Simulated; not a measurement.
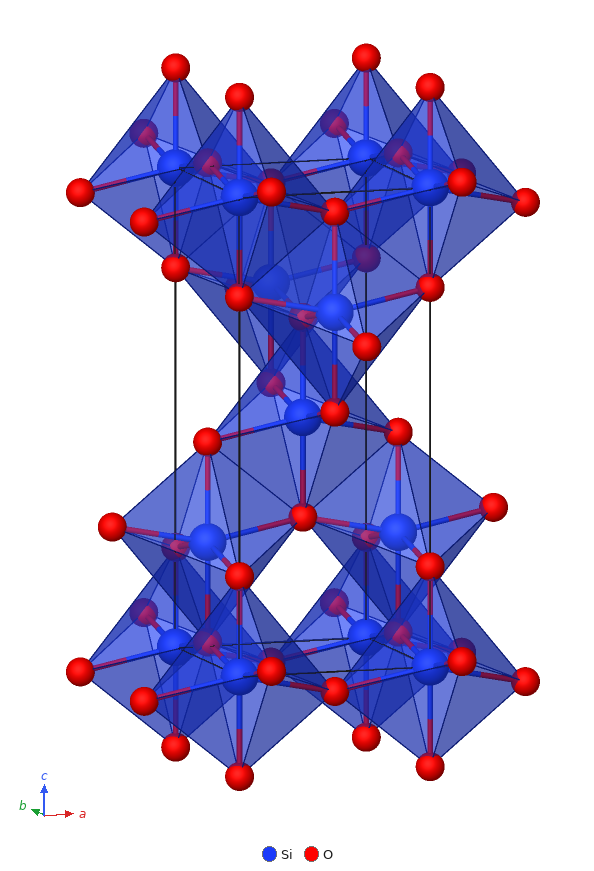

Polyhedral drawing of the structure, looking slightly off an axis. One conventional unit cell is framed, with atoms on its boundary repeated. A few atoms beyond the faces are included.

SiO2, space group I4_1/amd (No. 141), a = 3.50 Å, b = 3.50 Å, c = 8.45 Å, α = 90.00°, β = 90.00°, γ = 90.00°.

Setup: unnamed code, DFT, PBEsol, plane waves, PAW; a plane-wave cutoff of 420 eV, k-points about 0.32 Å⁻¹ apart, no spin polarisation.

Q: Is it conducting or gapped at this level?

A: An insulator at this level, with a gap of 6.10 eV, indirect; the smallest direct gap is 6.79 eV.

Q: Estimate ε∞.

A: ε∞ averages 3.3.

The initial geometry was a structure type filled with these elements by a generator (whether the compound takes this form wasn't checked). Earlier steps of the study may have refined or changed the cell and positions. A calculation with the program used it as input.

The PBEsol phonon run behind this took 71 s on one NVIDIA H100 GPU, with 2 threads of AMD EPYC 7R13 (Zen 3). The host was shared with other jobs. The program was a development build.
